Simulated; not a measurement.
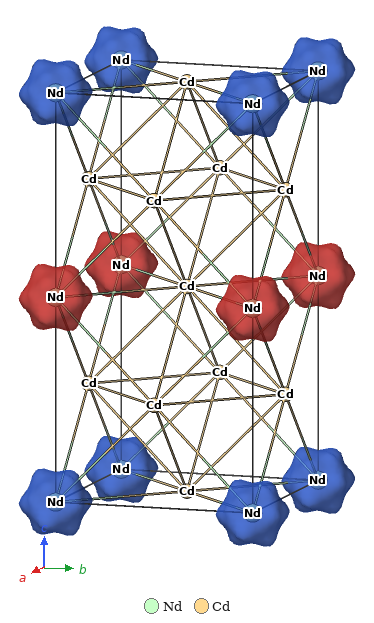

Figure 1: NdCd$_{3}$. Isosurfaces of the magnetisation density (up minus down) at +0.4 (blue) and −0.4 e/Å³ (red), seen slightly off an axis. Sticks mark near contacts.

Space group Pm-3m; started from the AuCu3 prototype, which need not be the ambient phase; the SCF solution may not be the lowest one; Hubbard U of 6 eV on Nd f only; spin-polarised.

All numbers below come from DFT PBE+U, scalar-relativistic, plane waves, PAW.

Core electrons are frozen (PAW), and the valence fields are smoothed inside the atomic spheres.

### Describe the spin distribution.

The spin density sits on Nd: +3.1 μB and −3.1 μB in one cell of 8 atoms: antiferromagnetic in this solution, which needn't be the ground state, with some nearest magnetic neighbours parallel and some opposed. The cell of the calculation (8 atoms) carries 0.0 μB of net spin moment.

Run time: the PBE+U single point behind this (8 atoms in its input) needed 55 s of wall time on 2 threads of Intel Xeon Platinum 8488C (Sapphire Rapids), with a peak memory of 1.4 GiB. The host was shared with other jobs. The program was a development build.
